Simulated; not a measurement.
# Run report: HfS2, band-structure calculation (part 2 of 2)

HfS2 (P-3m1, 3 atoms in the cell); DFT, HSE06, plane waves, PAW, no spin polarisation; cutoff 420 eV, 6×6×4 k-mesh, fixed occupations. The structure was built on a prototype by a generator. The geometry comes from this level: r2scan-rvv10 (a point of a series of strains). It belongs to a series of runs on one base structure; here: uniaxial_z strain -0.5%.

Geometry of the input (Å; fractional positions):
```
3.6303  0.0000  0.0000
-1.8151  3.1439  0.0000
0.0000  0.0000  5.8466
Hf 0.0000  0.0000  0.0000
S  0.3333  0.6667  0.2458
S  0.6667  0.3333  0.7542
```

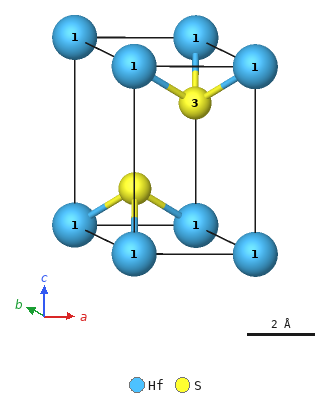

**Figure 1.** The structure (ball-and-stick view of the cell of the calculation, seen at an oblique angle; atoms are numbered from 1 in the order of the input).

### Log, continued
```
SCF iter   1: F=—  HF=-17531.895277 eV  |F-HF|=—  |Δ(HF+E_count)|=         —  Δρ=6.30e-3  dr2=5.12e-2  ethr=6.87e-7  ⟨swp⟩=7.7  Hψ=3142  notcnv=0
preconditioner: auto → none  [insulator: Δε(μ)=1.916 eV  Ē_g=14.850 eV  n_scr=22 (ndim 8)  ℏωp=24.9 eV  f_vac=0.065]
SCF iter   2: F=—  HF=-17531.841703 eV  |F-HF|=—  |Δ(HF+E_count)|=   5.36e-2  Δρ=3.93e-3  dr2=1.97e-2  ethr=6.87e-7  ⟨swp⟩=5.8  Hψ=2630  notcnv=0
SCF iter   3: F=—  HF=-17531.837626 eV  |F-HF|=—  |Δ(HF+E_count)|=   4.08e-3  Δρ=1.74e-3  dr2=5.08e-3  ethr=6.87e-7  ⟨swp⟩=4.9  Hψ=2222  notcnv=0
SCF iter   4: F=—  HF=-17531.852449 eV  |F-HF|=—  |Δ(HF+E_count)|=   1.48e-2  Δρ=1.28e-3  dr2=1.58e-3  ethr=6.87e-7  ⟨swp⟩=4.2  Hψ=2180  notcnv=0
SCF iter   5: F=—  HF=-17531.851575 eV  |F-HF|=—  |Δ(HF+E_count)|=   8.75e-4  Δρ=5.36e-4  dr2=1.90e-4  ethr=6.87e-7  ⟨swp⟩=4.0  Hψ=1734  notcnv=0
SCF iter   6: F=—  HF=-17531.851381 eV  |F-HF|=—  |Δ(HF+E_count)|=   1.93e-4  Δρ=1.86e-4  dr2=3.76e-5  ethr=2.73e-7  ⟨swp⟩=4.0  Hψ=1618  notcnv=0
SCF iter   7: F=—  HF=-17531.851635 eV  |F-HF|=—  |Δ(HF+E_count)|=   2.54e-4  Δρ=1.40e-4  dr2=3.12e-5  ethr=3.25e-8  ⟨swp⟩=4.3  Hψ=1991  notcnv=0
iter 8 solved again at ethr=3.53e-10 eV; its pass at ethr=3.25e-8 eV (dr2=1.34e-7 eV) is discarded
SCF iter   8: F=-17531.851623 eV  HF=-17531.851623 eV  |F-HF|=2.49e-7  |Δ(HF+E_count)|=   1.13e-5  Δρ=2.05e-5  dr2=8.15e-7  ethr=3.53e-10  ⟨swp⟩=3.5  Hψ=3092  notcnv=0
SCF 2 stopped early in 8 iterations: F = -17531.851623 eV  dr2 = 8.15e-7
  Residual-converged pass: ⟨swp⟩=2.9  Hψ=1321  notcnv=0  max |occ|·‖R‖ = 6.6e-6 eV (tolerance 6.7e-6 eV)  dr2=8.16e-7  dr2_onsite=1.60e-7  max |Δocc| = 0.0e0
  greatest PAW one-centre occupation: 1.002 electrons in one spin orbital (limit 2), on the Hf atom at site 0 (counted from 0), in its partial waves of l = 0
hybrid outer 1: dexx = +1.650e-2 eV, tail = 1.15e-3 eV
Exchange kernel: α = 0.2500, screened, ω = 0.2079 Å⁻¹, Wigner–Seitz truncation, v(0) = 1046.2892 eV·Å³, q-mesh 6×6×4, nearest image of the exchange supercell L = 21.78 Å, pair-density grid 15×15×25, without the augmentation charges, whose exchange is taken in its separable form by FFT convolution over the k-point mesh (sized by the pseudopotential files, 24×24×40 at the most), smooth part of the exact exchange by density-matrix convolution
Frozen-core exchange: fock
SCF iter   1: F=—  HF=-17531.851375 eV  |F-HF|=—  |Δ(HF+E_count)|=         —  Δρ=9.52e-5  dr2=1.07e-5  ethr=1.51e-5  ⟨swp⟩=2.0  Hψ=1224  notcnv=0
preconditioner: auto → none  [insulator: Δε(μ)=1.834 eV  Ē_g=14.556 eV  n_scr=22 (ndim 8)  ℏωp=24.9 eV  f_vac=0.066]
SCF iter   2: F=—  HF=-17531.851374 eV  |F-HF|=—  |Δ(HF+E_count)|=   1.50e-6  Δρ=2.94e-5  dr2=3.81e-7  ethr=2.72e-8  ⟨swp⟩=4.0  Hψ=1575  notcnv=0
SCF iter   3: F=—  HF=-17531.851375 eV  |F-HF|=—  |Δ(HF+E_count)|=   1.72e-6  Δρ=1.03e-5  dr2=1.37e-7  ethr=5.65e-10  ⟨swp⟩=4.4  Hψ=2004  notcnv=0
SCF iter   4: F=—  HF=-17531.851375 eV  |F-HF|=—  |Δ(HF+E_count)|=   3.85e-8  Δρ=1.55e-6  dr2=4.16e-9  ethr=3.48e-10  ⟨swp⟩=3.0  Hψ=1363  notcnv=0
SCF iter   5: F=-17531.851375 eV  HF=-17531.851375 eV  |F-HF|=1.22e-9  |Δ(HF+E_count)|=   3.10e-8  Δρ=1.51e-6  dr2=1.94e-9  ethr=2.34e-12  ⟨swp⟩=6.0  Hψ=2330  notcnv=0  defer=2  reapply=1
SCF 3 converged in 5 iterations: F = -17531.851375 eV  dr2 = 1.94e-9
  Residual-converged pass: ⟨swp⟩=2.7  Hψ=1241  notcnv=0  max |occ|·‖R‖ = 5.4e-7 eV (tolerance 5.4e-7 eV)  dr2=1.94e-9  dr2_onsite=1.10e-10  max |Δocc| = 0.0e0
hybrid outer 2: dexx = +1.889e-6 eV, tail = 8.37e-8 eV, Δε = 7.47e-3 eV (about 2.57e-4 eV left of the loop's levels), ΔF = 1.54e-2 eV/Å (tail 2.46e-3)
Exchange kernel: α = 0.2500, screened, ω = 0.2079 Å⁻¹, Wigner–Seitz truncation, v(0) = 1046.2892 eV·Å³, q-mesh 6×6×4, nearest image of the exchange supercell L = 21.78 Å, pair-density grid 15×15×25, without the augmentation charges, whose exchange is taken in its separable form by FFT convolution over the k-point mesh (sized by the pseudopotential files, 24×24×40 at the most), smooth part of the exact exchange by density-matrix convolution
Frozen-core exchange: fock
SCF iter   1: F=—  HF=-17531.851375 eV  |F-HF|=—  |Δ(HF+E_count)|=         —  Δρ=3.08e-6  dr2=2.88e-9  ethr=1.10e-9  ⟨swp⟩=3.6  Hψ=1319  notcnv=0
preconditioner: auto → none  [insulator: Δε(μ)=1.836 eV  Ē_g=14.557 eV  n_scr=22 (ndim 8)  ℏωp=24.9 eV  f_vac=0.067]
SCF iter   2: F=-17531.851375 eV  HF=-17531.851375 eV  |F-HF|=2.44e-10  |Δ(HF+E_count)|=  3.64e-11  Δρ=7.21e-7  dr2=6.92e-10  ethr=6.61e-12  ⟨swp⟩=4.0  Hψ=1906  notcnv=0
SCF 4 converged in 2 iterations: F = -17531.851375 eV  dr2 = 6.92e-10
  Residual-converged pass: ⟨swp⟩=2.4  Hψ=1138  notcnv=0  max |occ|·‖R‖ = 9.8e-7 eV (tolerance 9.9e-7 eV)  dr2=6.94e-10  dr2_onsite=8.48e-11  max |Δocc| = 0.0e0
hybrid outer 3: dexx = +1.807e-9 eV, tail = 1.80e-9 eV, Δε = 1.03e-4 eV (about 2.17e-5 eV left of the loop's levels), ΔF = 5.46e-8 eV/Å (tail 3.42e-4)
NSCF: frozen V_eff on 8 k-points
hybrid SCF converged: 3 outer / 15 inner (+4 warm-up), last move |dexx| = 1.81e-9 eV, tail = 1.80e-9 eV
Stability not checked: this state was not tested for a lower state beside it, because the functional holds exact exchange (a hybrid, or Hartree-Fock), whose exchange loop this test does not read (fock_operator; see scf.lower_state_search)
Free energy (F): -17531.851375 eV
Frozen-core exchange: fock
Harris-Foulkes:  -17531.851375 eV  (|F-HF|=2.44e-10)
Internal energy: -17531.851375 eV  (E = F + TS)
E sigma→0 (E₀):  -17531.851375 eV
Fermi energy:    8.635552 eV
--- Per-component energies (eV) ---
  E_band       = -298.238387
  E_kinetic    = 630.093663
  E_local      = -8146.973754  (includes V_loc(G=0)·N_el)
  E_nonlocal   = -1202.077209
  E_hartree    = 3756.081920
  E_xc         = -392.177778
  E_vxc        = -349.836202  (∫ρ·V_xc dr)
  E_exx        = -137.817243  (= α·E_x^exact, valence–valence)
  E_paw        = -8078.717082  (= ΣΔE_a)
  E_vpaw       = 1534.026138  (= ΣTr[D̂ρ^β])
  E_aug_tail   = 0.000002  (compensation charges beyond the density's cutoff)
  E_ewald      = -3961.229219
  E_core_change = 0.965325  (= ΣΔE_core)
  E_smearing   = -0.000000  (= −TS)
  E_closure    = 0.000000  (closes the sum)
  Σ components = -17531.851375   (vs F -17531.851375, Δ=3.64e-12)
--- Forces (eV/Å), atoms counted from 1 ---
  atom   1  Hf    -0.00000000     0.00000000     0.00000000
  atom   2  S      0.00000000    -0.00000000    -0.05703022
  atom   3  S     -0.00000000     0.00000000     0.05703022
  max |Σ_I F_I| component: 5.25e-31 eV/Å
--- Stress (GPa, compression-positive) ---
        1.257366       0.000000      -0.000000
        0.000000       1.257366      -0.000000
       -0.000000       0.000000       1.669552
  P = ⅓ Tr σ = 1.3948 GPa (13.948 kbar)
--- Band table (eV; the first three rows and the last of 24) ---
  k-point 0: bands = ["-56.6887", "-23.9923", "-23.8526", "-23.8526", "-6.6762", "-6.6404", "-6.6231", "-6.6231", "-6.6163", "-6.6163", "-6.6028", "-5.9567", "-3.9591", "3.2970", "5.4506", "5.4506", "8.4808", "8.4808", "8.6356", "11.4780", "11.4780", "12.2128", "15.0397"]
  k-point 1: bands = ["-56.6887", "-23.9924", "-23.8526", "-23.8526", "-6.6785", "-6.6404", "-6.6231", "-6.6231", "-6.6162", "-6.6162", "-6.6029", "-5.8378", "-4.1728", "3.8210", "5.4743", "5.4743", "7.6898", "8.4049", "8.4049", "11.4522", "11.4522", "12.4016", "15.2767"]
  k-point 2: bands = ["-56.6886", "-23.9924", "-23.8526", "-23.8526", "-6.6804", "-6.6404", "-6.6231", "-6.6231", "-6.6162", "-6.6162", "-6.6029", "-5.6872", "-4.4128", "4.6140", "5.4989", "5.4989", "6.5901", "8.3302", "8.3302", "11.4262", "11.4262", "12.4838", "15.5427"]
  k-point 23: bands = ["-56.6796", "-24.0212", "-24.0212", "-23.9400", "-6.6347", "-6.6347", "-6.6308", "-6.6256", "-6.6234", "-6.6234", "-6.6097", "-4.1684", "-4.1684", "4.4341", "4.4341", "4.4601", "6.0870", "6.5799", "6.5799", "12.3662", "12.9732", "12.9732", "15.9261"]
```

### File bands.tsv
```
# k_distance	band_0	band_1	band_2	band_3	band_4	band_5	band_6	band_7	band_8	band_9	band_10	band_11	band_12	band_13	band_14	band_15	band_16	band_17	band_18	band_19	band_20	band_21	band_22
# fermi_ev = 8.635552
# lock_threshold_ev = 1e-6
# [0, 0, 0] at k_distance = 0.000000
# [0.5, 0, 0] at k_distance = 0.999258
# [0.3333333333, 0.3333333333, 0] at k_distance = 1.576179
# [0, 0, 0.5] at k_distance = 2.849005
# [0.5, 0, 0.5] at k_distance = 3.848262
# [0.3333333333, 0.3333333333, 0.5] at k_distance = 4.425184
# [0, 0.0833333333, 0] at k_distance = 5.571911
# [0, 0.25, 0.25] at k_distance = 5.999846
# levels_relative_to = fermi_ev
# free_energy_ev = -17531.851375
# largest_residual_norms_ev = 8.837e-5 2.590e-4 3.676e-4 3.758e-4 1.265e-3 2.570e-3 2.259e-3 2.865e-3 2.098e-3 1.999e-3 1.559e-3 2.813e-4 3.801e-4 4.175e-4 4.563e-4 4.916e-4 8.224e-4 1.087e-3 1.242e-3 1.645e-3 1.156e-3 1.263e-3 1.392e-3
0.000000	-65.324211	-32.627892	-32.488162	-32.488162	-15.311781	-15.275931	-15.258657	-15.258657	-15.251804	-15.251804	-15.238400	-14.592235	-12.594635	-5.338561	-3.184938	-3.184938	-0.154723	-0.154723	0.000000	2.842439	2.842439	3.577260	6.404149
0.999258	-65.316101	-32.731720	-32.580782	-32.543716	-15.295330	-15.266708	-15.262989	-15.260713	-15.252050	-15.246428	-15.245123	-13.162520	-12.661981	-5.437456	-3.288396	-2.827625	-2.793975	-2.254674	-1.590192	1.965133	5.130877	5.132115	7.387140
1.576179	-65.315090	-32.656856	-32.656856	-32.575585	-15.270291	-15.270291	-15.266374	-15.261174	-15.259026	-15.259026	-15.245254	-12.801258	-12.801258	-4.529575	-3.973645	-3.973645	-2.457948	-2.457948	-1.940324	3.471655	4.708575	4.708575	6.682320
2.849005	-65.324190	-32.627962	-32.488148	-32.488148	-15.315906	-15.275938	-15.258681	-15.258681	-15.251785	-15.251785	-15.238403	-14.322720	-13.048305	-4.021582	-3.136680	-3.136680	-2.045472	-0.305384	-0.305384	2.790616	2.790616	3.848199	6.907186
3.848262	-65.316102	-32.731555	-32.580760	-32.543807	-15.294422	-15.266727	-15.262756	-15.260709	-15.251992	-15.246425	-15.245129	-13.259657	-12.530113	-5.577253	-3.990743	-3.012790	-2.644091	-1.300874	-1.045150	1.835541	5.102355	5.197364	6.554485
4.425184	-65.315102	-32.656746	-32.656746	-32.575601	-15.270205	-15.270205	-15.266391	-15.261158	-15.258957	-15.258957	-15.245255	-12.803951	-12.803951	-4.201460	-4.201460	-4.175402	-2.548587	-2.055606	-2.055606	3.730613	4.337673	4.337673	7.290507
5.571911	-65.323671	-32.624759	-32.504866	-32.491931	-15.308475	-15.275336	-15.263223	-15.257875	-15.252643	-15.251980	-15.239762	-14.496559	-12.614108	-5.226464	-3.290905	-3.138481	-0.703418	-0.363430	0.011234	2.863472	3.098439	3.696147	5.995886
5.999846	-65.320161	-32.612722	-32.603150	-32.516150	-15.290721	-15.273356	-15.271205	-15.257273	-15.254001	-15.252685	-15.247565	-13.780946	-12.824545	-4.596649	-3.603407	-2.957209	-2.892305	-1.083049	-0.445040	2.364236	4.208760	4.845176	5.974047
```

### File v_z.tsv
```
# z_ang	v_es[eV]	v_tot[eV]
# format = dft-planar-average/11
# xc	hse06
# density_cutoff_ev	1680
# datasets	Hf=:simpson_from_first_knot:soft:fock:shift=0	S=:simpson_from_first_knot:soft:fock:shift=0
# lattice	3.630293461	0.000000000	0.000000000
# lattice	-1.815146731	3.143926361	0.000000000
# lattice	0.000000000	0.000000000	5.846610507
# sites	3
# site	72	0.000000000	0.000000000	0.000000000
# site	16	0.000000000	2.095950907	1.437018200
# site	16	1.815146731	1.047975454	4.409592307
0.000000	-1.094697e0	-1.170135e1
0.146165	-9.163540e-1	-1.142080e1
0.292331	-3.654149e-1	-1.060191e1
0.438496	5.700805e-1	-9.347204e0
0.584661	1.709295e0	-7.933502e0
0.730826	2.553890e0	-6.875472e0
0.876992	2.871495e0	-6.376205e0
1.023157	2.946213e0	-6.238967e0
1.169322	3.169810e0	-6.092187e0
1.315487	3.612929e0	-5.711340e0
1.461653	4.185138e0	-5.038370e0
1.607818	4.913289e0	-3.988077e0
1.753983	5.949382e0	-2.455904e0
1.900148	7.521003e0	-3.117160e-1
2.046314	9.581024e0	2.331018e0
2.192479	1.160521e1	4.976172e0
2.338644	1.305497e1	7.040350e0
2.484809	1.390877e1	8.471977e0
2.630975	1.440776e1	9.471717e0
2.777140	1.467004e1	1.004769e1
2.923305	1.475185e1	1.022978e1
3.069471	1.467004e1	1.004769e1
3.215636	1.440776e1	9.471717e0
3.361801	1.390877e1	8.471977e0
3.507966	1.305497e1	7.040350e0
3.654132	1.160521e1	4.976172e0
3.800297	9.581024e0	2.331018e0
3.946462	7.521003e0	-3.117160e-1
4.092627	5.949382e0	-2.455904e0
4.238793	4.913289e0	-3.988077e0
4.384958	4.185138e0	-5.038370e0
4.531123	3.612929e0	-5.711340e0
4.677288	3.169810e0	-6.092187e0
4.823454	2.946213e0	-6.238967e0
4.969619	2.871495e0	-6.376205e0
5.115784	2.553890e0	-6.875472e0
5.261949	1.709295e0	-7.933502e0
5.408115	5.700805e-1	-9.347204e0
5.554280	-3.654149e-1	-1.060191e1
5.700445	-9.163540e-1	-1.142080e1
```

### Key numbers

```tsv
quantity	value
outcome	converged
space group (tolerance 0.01 Å)	P-3m1 (164)
electrons treated	38
free energy	−17531.8514 eV
Fermi energy	8.636 eV
gap on the k-point mesh	1.84 eV
pressure	1.39 GPa
largest force (length of the vector)	0.057 eV/Å
hardware	4 threads of an x86-64 CPU, shared host
wall time	28 s (CPU time 99 s)
peak memory	1.7 GiB
```

Warnings of the run: the exchange loop's threshold is looser than advised for the stress; the SCF threshold is looser than advised for the printed stress. Spin–orbit coupling is left out, which matters for Hf.
